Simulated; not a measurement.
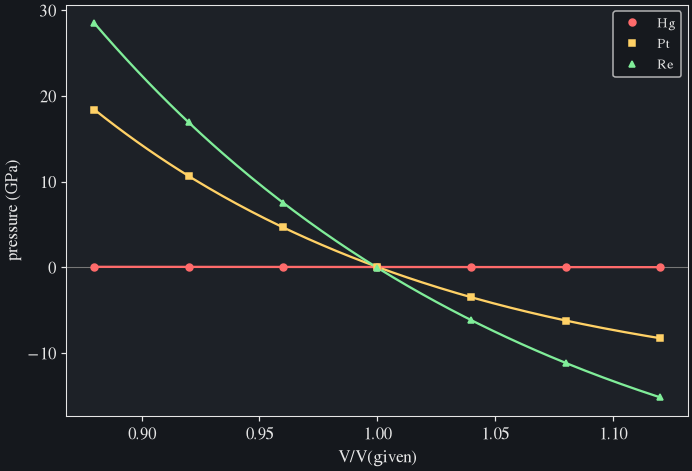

Pressure against V/V(given), with one curve for each element, for Hg, Pt and Re (all in space group Fd-3m (No. 227)).

Settings that differ: Hg: k mesh 6×6×6; Pt: k mesh 11×11×11; Re: k mesh 11×11×11; V(given) differs: Hg 133.41 Å³/atom, Pt 24.76 Å³/atom, Re 22.88 Å³/atom.

For Hg, the pressure falls from 0.06 GPa at V/V(given) 0.88 to 0.02 GPa at 1.12. For Pt, the pressure falls from 18.40 GPa at V/V(given) 0.88 to −8.27 GPa at 1.12, and changes sign near 1.00. For Re, the pressure falls from 28.48 GPa at V/V(given) 0.88 to −15.17 GPa at 1.12, and changes sign near 1.00.

Calculation: plane-wave DFT, scalar-relativistic PAW made under PBE with cores redone for the functional, no dispersion; the given relaxed cell is scaled uniformly, energy at zero smearing counts from the unscaled cell, pressure at the given Fermi-Dirac smearing is positive in compression. Level: RPBE, no spin polarisation.

wave cutoff 420 eV; smearing width 0.1 eV.

Keep in mind: the volumes run don't bracket the minimum of the energy, so any equilibrium value is extrapolated (Hg).

Input of one of the runs behind the figure:
```
crystal:
  lattice:
    - [0.0, 2.8752773352, 2.8752773352]
    - [2.8752773352, 0.0, 2.8752773352]
    - [2.8752773352, 2.8752773352, 0.0]
  atoms:
    - { symbol: Pt, position: [0.125, 0.125, 0.125] }
    - { symbol: Pt, position: [0.875, 0.875, 0.875] }
hamiltonian:
  xc: rpbe
  pseudopotentials:
    kind: paw
    paw:
      Pt: "pseudopotentials/Pt.paw"
basis:
  ecutwfc: 420
  fft_grid_basis: typed
kpoints:
  mp_grid: { grid: [11, 11, 11], shift: [0, 0, 0] }
magnetization:
  spin_polarized: false
scf:
  occupations: { method: fermi_dirac, width: 0.1 }
  lower_state_search: "off"
output:
  stress: true
```

Timing: 21 timed runs behind this (RPBE equation of state; inputs of 2 atoms) took 1.3 to 3.4 s of wall time each (median 1.5 s), on 2 threads of Arm Neoverse V1 (where recorded). Some hosts were shared, and the program was a development build.
